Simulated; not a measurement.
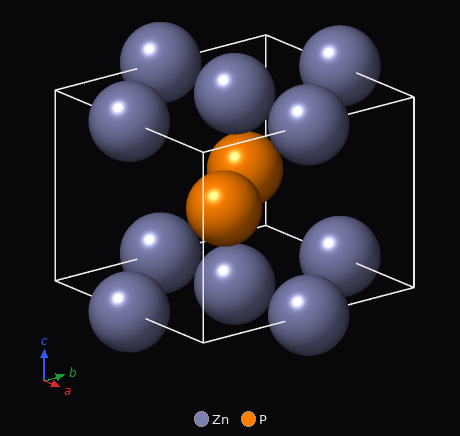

Structure drawing (spheres-only), viewed slightly off an axis. The box is the conventional unit cell; atoms on or close to its faces, edges and corners are drawn wherever they repeat. Cell: a = 6.33 Å, b = 6.33 Å, c = 3.41 Å, α = 90.00°, β = 90.00°, γ = 120.00°.

The starting point was a structure type filled with these elements by a generator (whether the compound takes this form wasn't checked). Earlier steps of the study may have refined or changed the cell and positions. The program was used for an electronic-structure calculation on it.

Q: Notes on the structure:

A: Composition: Zn3P2. The structure has P6/mmm (No. 191) symmetry and a primitive hexagonal lattice. It has 5 atoms to the cell (3 Zn, 2 P). Each Zn atom is coordinated by four P in a square planar arrangement at about 2.5 Å. The coordination shell of P holds six Zn in a trigonal prismatic arrangement at about 2.5 Å.

Theory: DFT PBE, scalar-relativistic, plane waves, PAW. Numerical settings: a plane-wave cutoff of 420 eV, k-points on a 9×9×12 grid, Gaussian smearing of 0.1 eV, no spin polarisation.

Q: Is it conducting or gapped at this level?

A: No gap: in this calculation bands cross the Fermi level.

Q: What are the atomic charges by Bader's partition?

A: Zn +0.54 e; P -0.81 e.

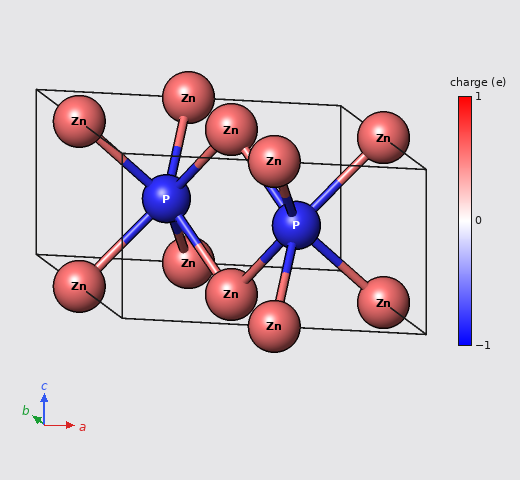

The atoms coloured by those charges. The run's cell of 5 atoms is drawn.

Q: Can this geometry be taken as optimised?

A: Yes. All forces vanish to within 0.01 eV/Å. The pressure is 0.0 GPa, close to zero.

Cost: the PBE single point behind this (5 atoms in its input) took 2.6 min of wall time on one thread of Intel Xeon Platinum 8259CL (Skylake/Cascade Lake), with a peak memory of 0.67 GiB. Launch command: `dft run input.yaml --threads 1 --pin off --max-ram 2048MiB --backend cpu --events-out ev --progress --plain --runs-dir out`. The host was shared, so the time is rough. The program was a development build.
